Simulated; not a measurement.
**Single-point calculation, with input and output: Be$_{7}$InSe$_{8}$ (charge +1) (part 1 of 2)**

- system: Be$_{7}$InSe$_{8}$ (defect cell, 16 atoms in the cell, total charge +1)
- method: DFT, PBEsol, plane waves, PAW, spin-polarised

Figures and captions count atoms from 1; the log counts them from 0 in places.

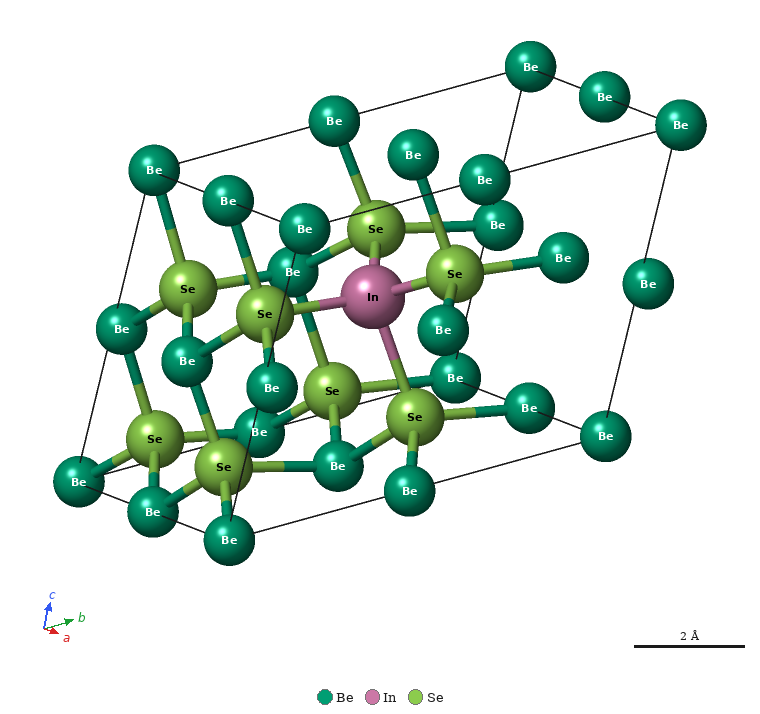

*The structure (ball-and-stick view of the cell of the calculation, seen slightly off an axis).*

**Results in brief**

| quantity | value |
| --- | --- |
| outcome | converged |
| electrons treated | 154 |
| free energy | −49567.1946 eV |
| Fermi energy | 9.347 eV |
| pressure | 14.65 GPa |
| largest force (length of the vector) | 9.020 eV/Å |
| hardware | 8 threads of AMD EPYC, 14 GiB of memory available, shared host |
| wall time | 2.3 s (CPU time 15 s) |
| peak memory | 1.3 GiB |

**Notes**

Settings noted for this run: sIn_Be+q1+t70. Warnings of the run: starting moments were lost or changed. The k-point mesh may be coarse for a cell of this size, so the results may not be converged.

**The input**
```yaml
crystal:
  lattice:
    - [0.000000, 5.128821, 5.128821]
    - [5.128821, 0.000000, 5.128821]
    - [5.128821, 5.128821, 0.000000]
  atoms:
    - { symbol: Be, position: [0.993396, 0.013187, 0.996268] }
    - { symbol: Be, position: [0.003340, 0.024841, 0.484648] }
    - { symbol: Be, position: [0.507430, 0.499021, 0.981111] }
    - { symbol: Be, position: [0.998391, 0.489984, 0.996499] }
    - { symbol: Be, position: [0.503239, 0.999375, 0.482769] }
    - { symbol: Be, position: [0.511193, 0.002129, 0.000102] }
    - { symbol: Be, position: [0.007714, 0.470845, 0.520608] }
    - { symbol: In, position: [0.482556, 0.493529, 0.521835] }
    - { symbol: Se, position: [0.116729, 0.143271, 0.112006] }
    - { symbol: Se, position: [0.637742, 0.638608, 0.576805] }
    - { symbol: Se, position: [0.151189, 0.117624, 0.609699] }
    - { symbol: Se, position: [0.630820, 0.627793, 0.118142] }
    - { symbol: Se, position: [0.124028, 0.611552, 0.112122] }
    - { symbol: Se, position: [0.637868, 0.125705, 0.617921] }
    - { symbol: Se, position: [0.631583, 0.116132, 0.128612] }
    - { symbol: Se, position: [0.121241, 0.625862, 0.627661] }
kpoints:
  mp_grid: { grid: [2, 2, 2], shift: [0.5, 0.5, 0.5] }
hamiltonian:
  xc: pbesol
total_charge: 1
magnetization:
  spin_polarized: true
  initial_magnetization: 8
scf:
  occupations: { method: fermi_dirac, width: 0.01 }
  max_iter: 100
output:
  forces: true
  eigenvalues: true
  stress: true
```

Launched with:
```bash
dft run in.yaml --threads 8 --pin off --max-ram 13300MiB --runs-dir r --events-out ev --progress --plain
```

**Log**
```
Pseudopotentials: kind: paw
Functional definition: PBEsol
  exchange = pbesol_x
  correlation = pbesol_c
Crystal: 16 atoms, lattice volume = 269.825 Å³
Basis set: ecut = 420 eV, 5209 PW (Γ), exchange–correlation on 100×100×100 points (8 copies of the dense FFT grid, shifted against one another)
Bands: 98, of which v1, the nominal top of the filled ones, is band 77 counted from 1 (76 counted from 0)
Symmetry: 1 space group operations
Space group: P1 (ITA 1), of the structure as read, at distance tolerance 6.5e-5 Å
Magnetic group: BNS 1.1 (UNI 1), of the structure as read, at distance tolerance 6.5e-5 Å
k-points: 4 of 8 (time reversal used)
Non-local potential: Be, projectors of the file, l = 0: 2, l = 1: 2, l = 2: 1
Non-local potential: In, projectors of the file, l = 0: 2, l = 1: 2, l = 2: 2, l = 3: 2
Non-local potential: Se, projectors of the file, l = 0: 2, l = 1: 2, l = 2: 3, l = 3: 1
PAW form: soft (Blöchl's): semilocal exchange-correlation on the pseudo side does not see the compensation charge
PAW frozen core: Be, regenerated for the run's functional, and the local potential with it (the file was generated under x = pbe(κ = 0.804, μ = 0.2195149727645171), c = pbe(β = 0.06672455060314922))
PAW frozen core: In, regenerated for the run's functional, and the local potential with it (the file was generated under x = pbe(κ = 0.804, μ = 0.2195149727645171), c = pbe(β = 0.06672455060314922))
PAW frozen core: Se, regenerated for the run's functional, and the local potential with it (the file was generated under x = pbe(κ = 0.804, μ = 0.2195149727645171), c = pbe(β = 0.06672455060314922))
PAW one-centre angular grid: Be, 110 points (default); XC on 64 Gauss nodes
PAW one-centre angular grid: In, 590 points (default); XC on 64 Gauss nodes
PAW one-centre angular grid: Se, 590 points (default); XC on 64 Gauss nodes
Initial density: superposition of atomic densities (chi_scale 0.1, normalization cell, long waves kept (reshape's long-wave potential 0.04 eV rms))
Starting moments: Σ|m| = 8 μB on 16 of 16 sites
Initial wavefunctions: pseudopotential atomic-orbital guess
Functional: x = pbesol(κ = 0.804, μ = 0.12345679012345678), c = pbesol(β = 0.046)
SCF iter   1: F=—  HF=-49550.228940 eV  |F-HF|=—  |Δ(HF+E_count)|=         —  Δρ=4.87e-2 (↑2.98e-2 ↓4.87e-2)  dr2=5.05e0  dr2_m=3.00e0  M=8.000 μB ∫|m|=8.101 μB  β_m=1.00  ethr=3.10e-3  ⟨swp⟩=7.4  Hψ=3344  notcnv=0  defer=3
preconditioner: auto → Kerker (q_TF=auto, 2.485 Å⁻¹)  [metal: Δε(μ)=0.016 eV  Ē_g=10.002 eV  σ=0.010 eV  W_gap=0.39  n_scr=64 (ndim 8)  ℏωp=17.7 eV  f_vac=0.000  D(μ)=15.87/eV (n_scr^D=168)]
spin=Collinear: Kerker preconditioning applied to the charge; magnetization (m = ρ↑ − ρ↓) channel mixes plain (no charge-response kernel on spin).
SCF iter   2: F=—  HF=-49567.134924 eV  |F-HF|=—  |Δ(HF+E_count)|=         —  Δρ=2.83e-2 (↑2.16e-2 ↓2.83e-2)  dr2=4.49e0  dr2_m=7.73e-1  M=0.000 μB ∫|m|=0.532 μB  β_m=0.30  ethr=3.10e-3  ⟨swp⟩=2.0  Hψ=976  notcnv=0  defer=91
Mixer restart at iter 2: flushing history
preconditioner: auto → Resta (q_TF=auto, 2.485 Å⁻¹)  ε∞=3.4  [insulator: Δε(μ)=2.408 eV  Ē_g=12.621 eV  σ=0.010 eV  W_gap=1.00  n_scr=64 (ndim 8)  ℏωp=19.4 eV  f_vac=0.000  D(μ)=0.00/eV (n_scr^D=0)  ε∞_Penn≈3.4]
spin=Collinear: Resta preconditioning applied to the charge; magnetization (m = ρ↑ − ρ↓) channel mixes plain (no charge-response kernel on spin).
SCF iter   3: F=—  HF=-49567.150302 eV  |F-HF|=—  |Δ(HF+E_count)|=   1.54e-2  Δρ=1.98e-2 (↑1.56e-2 ↓1.98e-2)  dr2=2.29e0  dr2_m=3.74e-1  M=0.000 μB ∫|m|=0.418 μB  β_m=0.30  ethr=2.92e-3  ⟨swp⟩=2.0  Hψ=770  notcnv=0  defer=91
SCF iter   4: F=—  HF=-49566.794681 eV  |F-HF|=—  |Δ(HF+E_count)|=   3.56e-1  Δρ=9.20e-3 (↑9.20e-3 ↓8.91e-3)  dr2=1.21e-1  dr2_m=1.78e-1  M=0.000 μB ∫|m|=0.336 μB  β_m=0.30  ethr=1.49e-3  ⟨swp⟩=2.8  Hψ=1041  notcnv=0  defer=91
SCF iter   5: F=—  HF=-49566.976646 eV  |F-HF|=—  |Δ(HF+E_count)|=   1.82e-1  Δρ=6.12e-3 (↑6.12e-3 ↓5.91e-3)  dr2=1.18e-2  dr2_m=8.56e-2  M=0.000 μB ∫|m|=0.261 μB  β_m=0.30  ethr=7.89e-5  ⟨swp⟩=2.2  Hψ=1573  notcnv=0  defer=121
SCF iter   6: F=—  HF=-49567.084748 eV  |F-HF|=—  |Δ(HF+E_count)|=   1.08e-1  Δρ=4.17e-3 (↑4.17e-3 ↓4.16e-3)  dr2=3.70e-3  dr2_m=4.16e-2  M=0.000 μB ∫|m|=0.202 μB  β_m=0.30  ethr=7.69e-6  ⟨swp⟩=2.6  Hψ=985  notcnv=0  defer=121
SCF iter   7: F=—  HF=-49567.139537 eV  |F-HF|=—  |Δ(HF+E_count)|=   5.48e-2  Δρ=2.90e-3 (↑2.82e-3 ↓2.90e-3)  dr2=3.09e-4  dr2_m=2.02e-2  M=0.000 μB ∫|m|=0.157 μB  β_m=0.30  ethr=2.41e-6  ⟨swp⟩=2.1  Hψ=1327  notcnv=0  defer=121
SCF iter   8: F=—  HF=-49567.166190 eV  |F-HF|=—  |Δ(HF+E_count)|=   2.67e-2  Δρ=2.02e-3 (↑1.98e-3 ↓2.02e-3)  dr2=3.95e-5  dr2_m=9.88e-3  M=0.000 μB ∫|m|=0.122 μB  β_m=0.30  ethr=2.00e-7  ⟨swp⟩=2.0  Hψ=1326  notcnv=0  defer=121
Mixer restart at iter 8: flushing history
spin-set hold released at iteration 8 (site moments contracting): the magnetisation degrees of freedom join the quasi-Newton model from the next iteration; the mixer history was flushed
SCF iter   9: F=—  HF=-49567.179831 eV  |F-HF|=—  |Δ(HF+E_count)|=   1.36e-2  Δρ=1.41e-3 (↑1.39e-3 ↓1.41e-3)  dr2=2.05e-5  dr2_m=4.86e-3  M=0.000 μB ∫|m|=0.095 μB  β_m=0.64  ethr=2.57e-8  ⟨swp⟩=3.2  Hψ=1351  notcnv=0  defer=121
SCF iter  10: F=—  HF=-49567.194455 eV  |F-HF|=—  |Δ(HF+E_count)|=   1.46e-2  Δρ=1.36e-4 (↑1.28e-4 ↓1.36e-4)  dr2=1.20e-6  dr2_m=4.30e-5  M=0.000 μB ∫|m|=0.019 μB  β_m=0.82  ethr=1.33e-8  ⟨swp⟩=3.1  Hψ=1642  notcnv=0  defer=121
SCF iter  11: F=—  HF=-49567.194566 eV  |F-HF|=—  |Δ(HF+E_count)|=   1.11e-4  Δρ=5.13e-5 (↑5.13e-5 ↓4.66e-5)  dr2=4.80e-7  dr2_m=5.87e-6  M=0.000 μB ∫|m|=0.007 μB  β_m=0.91  ethr=7.81e-10  ⟨swp⟩=3.0  Hψ=1557  notcnv=0  defer=121
SCF iter  12: F=—  HF=-49567.194582 eV  |F-HF|=—  |Δ(HF+E_count)|=   1.58e-5  Δρ=1.13e-5 (↑5.80e-6 ↓1.13e-5)  dr2=4.73e-7  dr2_m=1.23e-7  M=0.000 μB ∫|m|=0.001 μB  β_m=0.75  ethr=3.11e-10  ⟨swp⟩=3.2  Hψ=1697  notcnv=0  defer=121
SCF iter  13: F=—  HF=-49567.194582 eV  |F-HF|=—  |Δ(HF+E_count)|=   6.99e-7  Δρ=2.37e-6 (↑2.37e-6 ↓2.33e-6)  dr2=3.51e-9  dr2_m=1.32e-8  M=0.000 μB ∫|m|=0.000 μB  β_m=0.88  ethr=6.49e-11  ⟨swp⟩=9.9  Hψ=4253  notcnv=0
SCF iter  14: F=-49567.194582 eV  HF=-49567.194582 eV  |F-HF|=8.73e-11  |Δ(HF+E_count)|=   3.54e-8  Δρ=3.04e-7 (↑2.48e-7 ↓3.04e-7)  dr2=4.03e-10  dr2_m=1.39e-10  M=0.000 μB ∫|m|=0.000 μB  ethr=2.28e-12  ⟨swp⟩=3.0  Hψ=2044  notcnv=0
SCF 1 converged in 14 iterations: F = -49567.194582 eV  dr2 = 4.03e-10
  greatest PAW one-centre occupation: 1.000 electrons in one spin orbital (limit 2), on the Se atom at site 9 (counted from 0), in its partial waves of l = 2
```

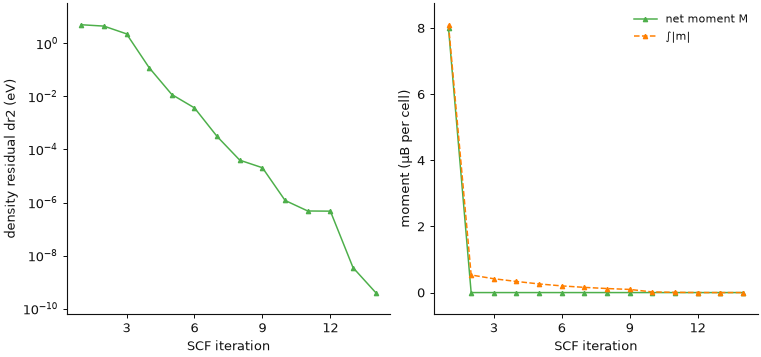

*Convergence of the self-consistent field: density residual dr2 and magnetic moment against the SCF iteration.*

The residual falls at every step. The net moment goes from 8.0 to 0.0 μB per cell, and ∫|m| falls to zero.

```
WARN: the starting moments were not kept: the SCF closed with an absolute magnetisation of 2.8e-5 μB, where they sum to 8 μB in size (16 sites). That is at most 0.1 of that sum. Measured as dr2_m measures the in/out step, that magnetisation stands 1.5e-11 eV from none, at or under the dr2_threshold of 1.0e-7 eV: it is no larger than a step whose dr2_m would equal this threshold. The system may hol
SCF converged after 14 iterations
Magnetization: 0.0000 μB (77.0000 up, 77.0000 down)
Absolute magnetization: 0.0000 μB (∫|ρ↑−ρ↓|, with the PAW one-centre terms)
Spin contamination: 0.0000 ħ² per cell (⟨S²⟩ above its minimum at these occupations)
Per-site moments (μB) at R_I (Å): [(9.954078360356466e-7, 0.8851099368818588), (5.384521196373331e-7, 0.8944771749635796), (1.5446925441158886e-6, 0.9369860638706207), (5.748110858185098e-7, 0.8470348223381288), (2.550637551816229e-7, 0.8605596956821734), (8.098192027131476e-7, 0.8868131533276423), (7.861142218402313e-7, 0.8667536531700948), (5.34226623454773e-8, 0.8833753332095183), (-2.830320584
Free energy (F): -49567.194582 eV
Harris-Foulkes:  -49567.194582 eV  (|F-HF|=8.73e-11)
Internal energy: -49567.194582 eV  (E = F + TS)
E sigma→0 (E₀):  -49567.194582 eV
Fermi energy:    9.347213 eV
```
